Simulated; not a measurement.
**Mg₂O₃: density, localisation and related maps**

The calculation's input:

```
crystal:
  lattice:
    - [2.6434242188, 1.5261816843, 4.6324544264]
    - [-2.6434242188, 1.5261816843, 4.6324544264]
    - [0.0, -3.0523633687, 4.6324544264]
  atoms:
    - { symbol: Mg, position: [0.3515930266, 0.3515930266, 0.3515930266] }
    - { symbol: Mg, position: [0.1484069734, 0.1484069734, 0.1484069734] }
    - { symbol: Mg, position: [0.6484069734, 0.6484069734, 0.6484069734] }
    - { symbol: Mg, position: [0.8515930266, 0.8515930266, 0.8515930266] }
    - { symbol: O, position: [0.5626414783, 0.9373585217, 0.25], spin: 0.66 }
    - { symbol: O, position: [0.25, 0.5626414783, 0.9373585217], spin: 0.66 }
    - { symbol: O, position: [0.9373585217, 0.25, 0.5626414783], spin: 0.66 }
    - { symbol: O, position: [0.4373585217, 0.0626414783, 0.75], spin: 0.66 }
    - { symbol: O, position: [0.75, 0.4373585217, 0.0626414783], spin: 0.66 }
    - { symbol: O, position: [0.0626414783, 0.75, 0.4373585217], spin: 0.66 }
basis:
  ecutwfc: 420
kpoints:
  mp_grid: { grid: [12, 12, 12] }
hamiltonian:
  xc: pbe
scf:
  occupations: { method: gaussian, width: 0.1 }
output:
  forces: true
  stress: true
  eigenvalues: true
  populations: true
  write_density: true
  write_potential: true
  elf: true
  volumetric_format: npy
magnetization:
  spin_polarized: true
relax:
  adjacent_minimum: "off"
  f_tol: 0.01
  max_steps: 80
  cell: { stress_tol: 0.05 }
```

Command:

```sh
dft run input.yaml --threads 1 --pin off --max-ram 2560MiB --backend cpu --events-out ev --progress --plain --runs-dir out
```

Below, planes, directions and counts refer to the conventional cell (a = 5.28 Å, b = 5.28 Å, c = 13.92 Å, α = 90.00°, β = 90.00°, γ = 120.00°).

The fields are those of the relaxed geometry.

Space group R-3c; started from the corundum_167 prototype, which need not be the ambient phase; spin-polarised.

The calculation used DFT PBE, scalar-relativistic, plane waves, PAW.

Core electrons are frozen (PAW), and the valence fields are smoothed inside the atomic spheres.

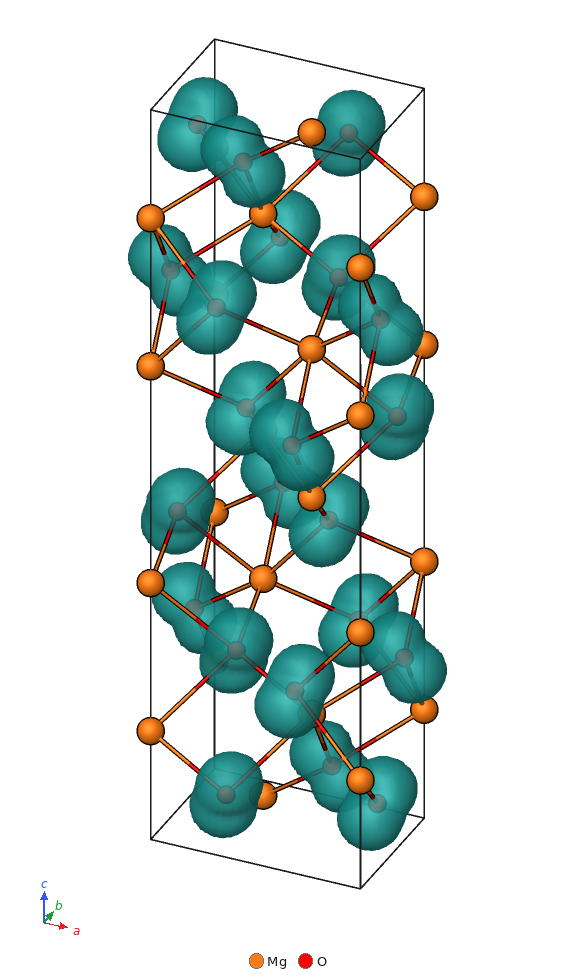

Figure 1. Isosurface of the magnetisation density (up minus down) at +0.1 e/Å³ (teal), seen slightly off an axis. Sticks mark near contacts.

**Which atoms carry the moments, and with what signs?**

The largest spin moments sit on O: +0.6 μB (×18) in one cell of 30 atoms: parallel main moments (a ferromagnetic arrangement) in this solution. The cell of the calculation (10 atoms) carries 4.0 μB of net spin moment.

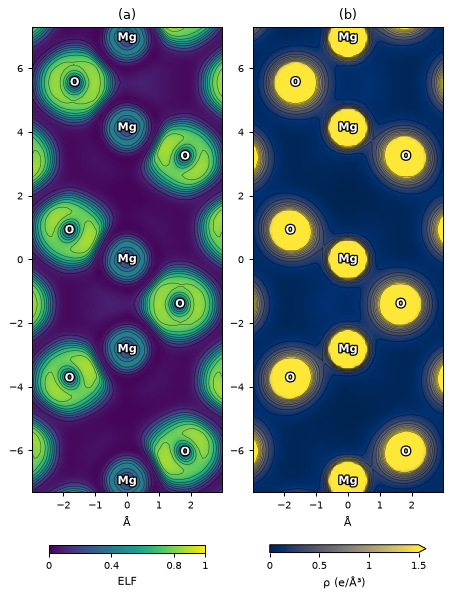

Figure 2. (a) electron localisation function; (b) valence electron density on the (010) plane of the conventional cell.

**Describe what can be read from this map.**

Atoms in the plane: Mg and O. Mg–O (2.03 Å): ρ is about 0.39 e/Å³ halfway; the ELF peaks at about 0.85 in the valence shell of O, 0.6 Å from its nucleus, and is about 0.35 at the midpoint. Mg–O (2.17 Å): ρ is about 0.27 e/Å³ halfway; the ELF peaks at about 0.85 in the valence shell of O, 0.6 Å from its nucleus, and is about 0.30 at the midpoint; no shared electron pair shows on this line. Between the atoms the lowest density in this plane is 0.02 e/Å³.

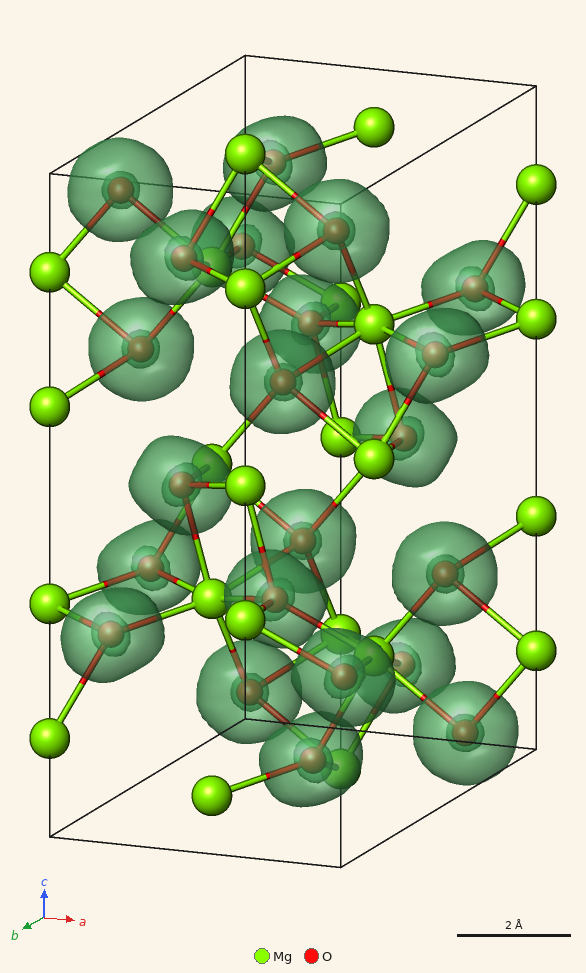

Figure 3. Isosurface of the electron localisation function at 0.7 (green), seen at an oblique angle. Only the valence region is drawn (cores and ρ < 0.01 e/Å³ removed). Sticks mark near contacts.

**What do the ELF domains correspond to?**

At this value the surface marks out 18 regions wrapped around O (the valence shell of each), counted in one cell of 30 atoms. Any copies at cell faces, edges or corners count once.

**Does the calculation make it a metal, or give it a gap?**

It is gapless in this calculation (a metal or semimetal).

The PBE cell relaxation behind this (10 atoms in its input) took 8.1 min of wall time on one thread of Intel Xeon Platinum 8375C (Ice Lake), with a peak memory of 1.4 GiB. The host was shared, so the time is rough. The program was a development build.
